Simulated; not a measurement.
Run report: SnS$_{2}$, single-point calculation

The run: single-point calculation of SnS$_{2}$ (3 atoms in the cell). Method and program: DFT, PBE, plane waves, PAW, no spin polarisation.

The structure was built on a prototype by a generator. The geometry comes from this level: r2scan-rvv10. It belongs to a series of runs on one base structure; here: basis.ecutwfc = 200. Figures and captions count atoms from 1; the log counts them from 0 in places.

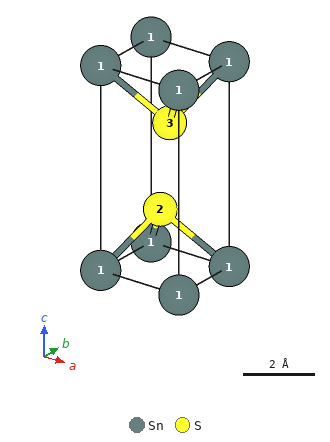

Fig. 1: The structure as given in the input (ball-and-stick view of the cell of the calculation, seen slightly off an axis; atoms are numbered from 1 in the order of the input). An atom can appear more than once, as a periodic image.

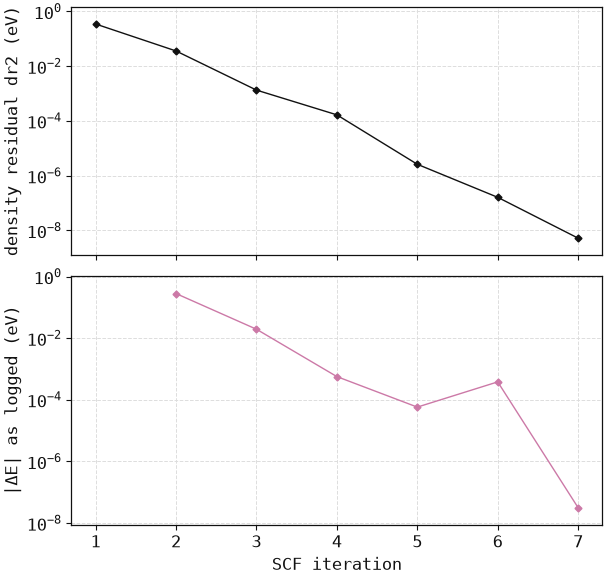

Fig. 2: Convergence of the self-consistent field: density residual dr2 and size of the energy change against the SCF iteration. The residual falls at every step.

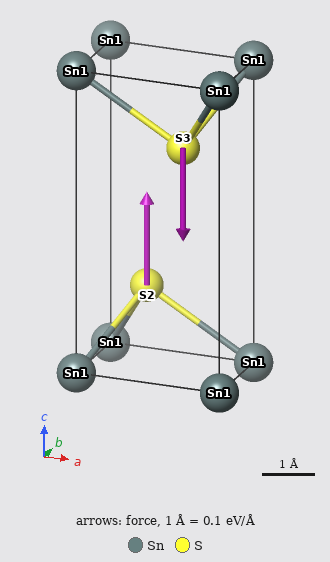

Fig. 3: Forces on the atoms as pink arrows (ball-and-stick view of the cell of the calculation, seen slightly off an axis; atoms are numbered from 1 in the order of the input). The largest act on S2, S3 (0.18 eV/Å). The geometry is not a stationary point of this energy.

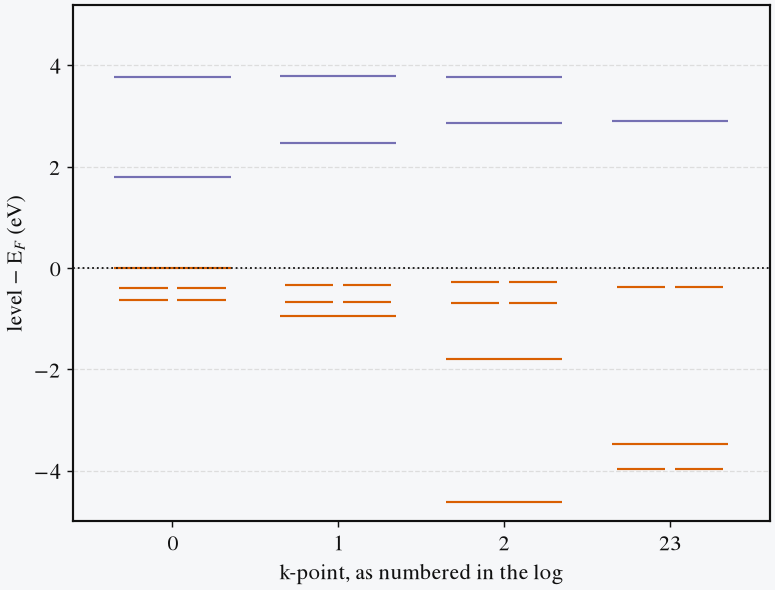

Fig. 4: Kohn–Sham levels near the Fermi level (dotted) at the few k-points that the log prints; levels within 0.02 eV of each other stand side by side. Among these points the highest filled and lowest empty levels are 1.80 eV apart; the gap on the full mesh, 1.38 eV, has an edge at a point that isn't printed.

The input that produced these results follows, with the program's output.

Input file:
```yaml
crystal:
  lattice:
    - [3.66075481, 0.0, 0.0]
    - [-1.830377405, 3.1703066624, 0.0]
    - [0.0, 0.0, 5.9617808746]
  atoms:
    - { symbol: Sn, position: [0.0, 0.0, 0.0] }
    - { symbol: S, position: [0.3333333333, 0.6666666667, 0.2455905346] }
    - { symbol: S, position: [0.6666666667, 0.3333333333, 0.7544094654] }
kpoints:
  mp_grid: { grid: [6, 6, 4] }
hamiltonian:
  xc: pbe
scf:
  occupations: { method: fixed }
  n_extra_bands: 4
output:
  forces: true
  stress: true
  eigenvalues: true
basis:
  ecutwfc: 200
```

Launched with:
```bash
dft run input.yaml --threads 4 --pin off --max-ram 3686MiB --backend cpu --events-out ev --progress --plain --runs-dir out
```

Log:
```
Warning: basis.ecutwfc = 200 eV is below the records' recommended 420 eV, and the density's cutoff is lower with it unless basis.ecutrho_ratio is high enough to keep the records' density cutoff: compare with a run at a higher cutoff
scf.n_extra_bands = 4 over 13 filled bands (N_el = 26.0): the run solves 17 bands
Engine: dft, aarch64-unknown-linux-gnu
Pseudopotentials: kind: paw
Pseudopotential: Sn, paw, valence charge 14, recommended cutoff 420 eV (normal), Sn.paw
Pseudopotential: S, paw, valence charge 6, recommended cutoff 420 eV (normal), S.paw
Functional definition: PBE
  parameter kappa = 0.804
  parameter beta = 0.06672455060314922
  exchange = pbe_x(kappa = kappa, mu = beta*pi^2/3)
  correlation = pbe_c(beta = beta)
Crystal: 3 atoms, lattice volume = 69.191 Å³
Basis set: ecut = 200 eV, 451 PW (Γ), exchange–correlation on 36×36×60 points (8 copies of the dense FFT grid, shifted against one another)
Bands: 17, of which v1, the nominal top of the filled ones, is band 13 counted from 1 (12 counted from 0)
Symmetry: 12 space group operations
Space group: P-3m1 (ITA 164), of the structure as read, at distance tolerance 4.1e-5 Å
k-points: 24 of 144
Non-local potential: Sn, projectors of the file, l = 0: 2, l = 1: 2, l = 2: 2, l = 3: 2
Non-local potential: S, projectors of the file, l = 0: 2, l = 1: 2, l = 2: 2
PAW form: soft (Blöchl's): semilocal exchange-correlation on the pseudo side does not see the compensation charge
PAW one-centre angular grid: Sn, 590 points (default); XC on 64 Gauss nodes
PAW one-centre angular grid: S, 110 points (default); XC on 64 Gauss nodes
Initial density: superposition of atomic densities (neutral atoms: chi_scale 0, normalization atom), corrected by the library's trained network
Initial wavefunctions: pseudopotential atomic-orbital guess
Functional: x = pbe(κ = 0.804, μ = 0.2195149727645171), c = pbe(β = 0.06672455060314922)
SCF iter   1: F=—  HF=-7824.052057 eV  |F-HF|=—  |Δ(HF+E_count)|=         —  Δρ=3.26e-2  dr2=3.48e-1  ethr=1.77e-3  ⟨swp⟩=4.9  Hψ=1821  notcnv=0  defer=43
preconditioner: auto → Resta (q_TF=auto, 2.318 Å⁻¹)  ε∞=3.0  [insulator: Δε(μ)=1.488 eV  Ē_g=16.019 eV  n_scr=22 (ndim 8)  ℏωp=22.8 eV  f_vac=0.025  ε∞_Penn≈3.0]
SCF iter   2: F=—  HF=-7823.772301 eV  |F-HF|=—  |Δ(HF+E_count)|=   2.80e-1  Δρ=1.20e-2  dr2=3.60e-2  ethr=1.34e-3  ⟨swp⟩=2.0  Hψ=983  notcnv=0  defer=31
SCF iter   3: F=—  HF=-7823.752840 eV  |F-HF|=—  |Δ(HF+E_count)|=   1.95e-2  Δρ=2.26e-3  dr2=1.34e-3  ethr=1.38e-4  ⟨swp⟩=2.0  Hψ=772  notcnv=0  defer=44
SCF iter   4: F=—  HF=-7823.753406 eV  |F-HF|=—  |Δ(HF+E_count)|=   5.66e-4  Δρ=6.86e-4  dr2=1.67e-4  ethr=5.15e-6  ⟨swp⟩=2.0  Hψ=610  notcnv=0  defer=45
SCF iter   5: F=—  HF=-7823.753464 eV  |F-HF|=—  |Δ(HF+E_count)|=   5.79e-5  Δρ=5.86e-5  dr2=2.61e-6  ethr=6.41e-7  ⟨swp⟩=2.6  Hψ=595  notcnv=0  defer=17
SCF iter   6: F=—  HF=-7823.753845 eV  |F-HF|=—  |Δ(HF+E_count)|=   3.81e-4  Δρ=1.64e-5  dr2=1.62e-7  ethr=1.00e-8  ⟨swp⟩=2.9  Hψ=706  notcnv=0
SCF iter   7: F=-7823.753845 eV  HF=-7823.753845 eV  |F-HF|=4.09e-11  |Δ(HF+E_count)|=   3.14e-8  Δρ=2.13e-6  dr2=5.21e-9  ethr=3.85e-10  ⟨swp⟩=5.9  Hψ=1913  notcnv=0
SCF 1 converged in 7 iterations: F = -7823.753845 eV  dr2 = 5.21e-9
  greatest PAW one-centre occupation: 1.031 electrons in one spin orbital (limit 2), on the Sn atom at site 0 (counted from 0), in its partial waves of l = 2
SCF converged after 7 iterations
Free energy (F): -7823.753845 eV
Harris-Foulkes:  -7823.753845 eV  (|F-HF|=4.09e-11)
Internal energy: -7823.753845 eV  (E = F + TS)
E sigma→0 (E₀):  -7823.753845 eV
Fermi energy:    6.280243 eV
--- Per-component energies (eV) ---
  E_band       = -134.562078
  E_kinetic    = 419.540326
  E_local      = -1629.784260  (includes V_loc(G=0)·N_el)
  E_nonlocal   = 17.860263
  E_hartree    = 852.353395
  E_xc         = -578.475575
  E_vxc        = -273.123982  (∫ρ·V_xc dr)
  E_paw        = -5337.945482  (= ΣΔE_a)
  E_vpaw       = -373.763703  (= ΣTr[D̂ρ^β])
  E_aug_tail   = 0.000055  (compensation charges beyond the density's cutoff)
  E_ewald      = -1567.302568
  E_smearing   = -0.000000  (= −TS)
  E_closure    = -0.000000  (closes the sum)
  Σ components = -7823.753845   (vs F -7823.753845, Δ=0.00e0)
--- Forces (eV/Å), atoms counted from 1 ---
  atom   1  Sn    -0.00000000    -0.00000000     0.00000000
  atom   2  S      0.00000000    -0.00000000     0.18451990
  atom   3  S      0.00000000     0.00000000    -0.18451990
  max |Σ_I F_I| component: 3.70e-17 eV/Å
--- Stress (GPa, compression-positive) ---
        2.976677       0.000000       0.000000
        0.000000       2.976677      -0.000000
        0.000000      -0.000000       3.150275
  P = ⅓ Tr σ = 3.0345 GPa (30.345 kbar)
--- Band table (eV; the first three rows and the last of 24) ---
  k-point 0: bands = ["-15.7261", "-15.7261", "-15.6832", "-15.4735", "-15.4735", "-7.4584", "-5.3888", "0.7182", "5.6523", "5.6523", "5.8850", "5.8850", "6.2802", "8.0843", "10.0476", "11.7239", "11.7239"]
  k-point 1: bands = ["-15.5914", "-15.5861", "-15.5861", "-15.5004", "-15.5004", "-7.3911", "-5.5420", "1.1446", "5.3406", "5.6156", "5.6156", "5.9515", "5.9515", "8.7463", "10.0677", "11.6508", "11.6508"]
  k-point 2: bands = ["-15.7408", "-15.6849", "-15.6849", "-15.6197", "-15.6197", "-7.3292", "-5.7110", "1.6683", "4.4915", "5.5820", "5.5820", "5.9985", "5.9985", "9.1505", "10.0577", "11.5234", "11.5234"]
  k-point 23: bands = ["-15.6915", "-15.6915", "-15.6625", "-15.6230", "-15.6230", "-4.9809", "-4.9809", "-0.9307", "2.3089", "2.3089", "2.7999", "5.9039", "5.9039", "9.1938", "11.8119", "11.8119", "13.5107"]
```

Summary:

```json
{"quantity": "outcome", "value": "converged"}
{"quantity": "space group (tolerance 0.01 Å)", "value": "P-3m1 (164)"}
{"quantity": "electrons treated", "value": "26"}
{"quantity": "free energy", "value": "−7823.7538 eV"}
{"quantity": "Fermi energy", "value": "6.280 eV"}
{"quantity": "gap on the k-point mesh", "value": "1.38 eV"}
{"quantity": "pressure", "value": "3.03 GPa"}
{"quantity": "largest force (length of the vector)", "value": "0.185 eV/Å"}
{"quantity": "hardware", "value": "4 threads of Arm Neoverse N1, 112 GiB of memory available, shared host"}
{"quantity": "wall time", "value": "0.54 s (CPU time 1.5 s)"}
{"quantity": "peak memory", "value": "0.28 GiB"}
```

Remarks:

Settings chosen away from the usual ones: basis.ecutwfc = 200. Warnings of the run: the cutoff is below the recommended one.
